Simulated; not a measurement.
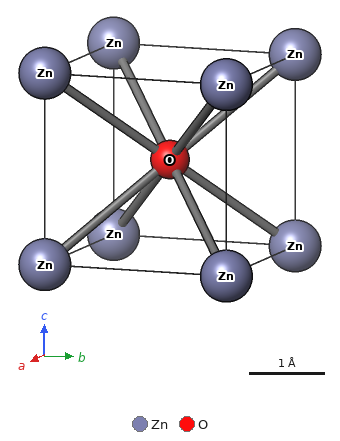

Normal modes of solid ZnO (a generated structure) at a fixed volume, at the zone centre. The picture is a ball-and-stick view of the cell of the calculation, seen slightly off an axis.

Theory: DFT LDA, scalar-relativistic, plane waves, PAW. (plane-wave cutoff 420 eV; k-point mesh 16 × 16 × 16; occupations fermi dirac; smearing width 0.15 eV; no spin polarisation)

The frequencies depend somewhat on the k-mesh and the smearing.

### List the optical modes.

The calculation's cell holds 2 atoms, so there are 3 optical modes, in 1 level. The optical modes span T₁u. One level is unstable (imaginary frequency).

```tsv
level	symmetry	frequency (cm⁻¹)	activity
1	T₁u	41i	infrared-active
```

In this calculation the crystal has no gap, so free carriers would screen its infrared response.

The displacement patterns (one member of each degenerate set):

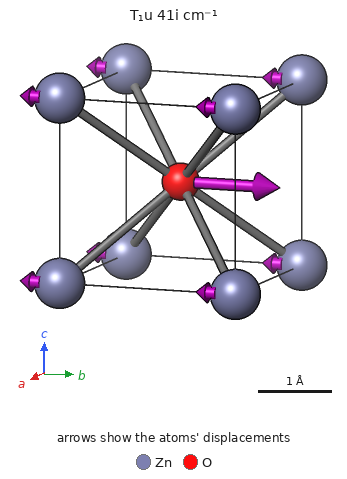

Run time: the LDA phonon run behind this needed 12 s of wall time on one thread of Intel Xeon 6975P-C (Granite Rapids), with a peak memory of 0.64 GiB. The host was shared with other jobs. The program was a development build.
